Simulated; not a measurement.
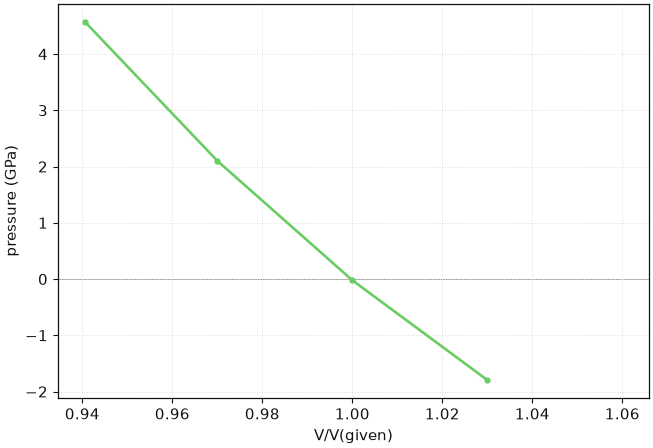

The figure shows the pressure against V/V(given) for Zn, space group Im-3m (No. 229).

Cell as given: a = 2.713 Å, b = 2.713 Å, c = 2.713 Å, α = 109.47°, β = 109.47°, γ = 109.47°; 1 atom.

Computed with an electronic-structure code: periodic Kohn-Sham DFT of a crystal at fixed atoms, scaled to the stated factor times the given cell; pressure positive in compression. Level: PBE.

```tsv
setting	value
method	frozen-core PAW
relativity	scalar
k mesh	17×17×17
occupations	Fermi–Dirac
smearing width	0.05 eV
wave cutoff	420 eV
PAW set	soft_2
```

V(given) is 15.37 Å³/atom.

The point at V/V(given) 1.060 is left out of the plot. What does the calculation give there?

```tsv
V/V(given)	pressure (GPa)
1.060	-3.248
```

Run times: 5 timed runs behind this needed 2.2 to 9.8 s of wall time each (median 2.9 s), on one thread of Arm Neoverse V2. The hosts were shared with other jobs. The program was a development build.
